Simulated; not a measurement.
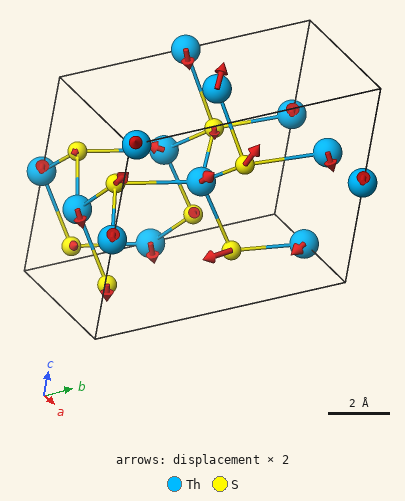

A relaxation of crystalline ThS (built on the zincblende type) (coarse preliminary run). The starting structure is drawn; red arrows show the displacements, 2 times their true length.

The picture is a ball-and-stick view of the cell of the calculation, reduced to other axes, seen slightly off an axis. Lengths and directions refer to the drawn axes.

Case: atoms moved at random (sigma 0.1 Å), then relaxed at fixed volume.

Computed with DFT PBE, scalar-relativistic, plane waves, PAW. (plane-wave cutoff 420 eV; k-point mesh 4 × 4 × 4; occupations gaussian; smearing width 0.05 eV; no spin polarisation; cell relaxed at fixed volume; force threshold 0.02 eV/Å; at most 80 steps)

Q: What did the optimiser do to the structure, and how much energy did it gain?

A: The largest move is that of an S atom, 0.59 Å roughly along [2 −3 1]. Largest moves by element: S 0.59 Å, Th 0.49 Å. The cell stays as it was. Near-neighbour distances that change, for instance: S–Th 2.526 → 2.831 Å, S–Th 2.475 → 2.757 Å, S–Th 3.073 → 2.830 Å, S–Th 2.589 → 2.831 Å. Among the angles between lasting bonds that change: S–Th–S 97.0° → 120.6°, S–Th–S 115.6° → 96.1°, S–Th–S 115.5° → 96.2°. The space group (tolerance 0.01 Å) goes from P1 (No. 1) to R3 (No. 146). The energy falls by 1.661 eV per cell of the calculation in 7 accepted moves (8 points after the start). The largest force component goes from 2.2 to 0.0035 eV/Å. The pressure goes from 1.44 to −2.27 GPa. At 1 point the geometry stayed and the basis and grid were re-selected for the new cell (energy shift of less than 0.05 meV per cell of the calculation at most each time).

Run time: the PBE fixed-volume relaxation behind this (16 atoms in its input) took 45 min on 2 threads (processor not recorded). The command was `dft run input.yaml --threads 2 --pin off --max-ram 3072MiB --backend cpu --events-out ev --progress --plain --runs-dir out`. The program was a development build.
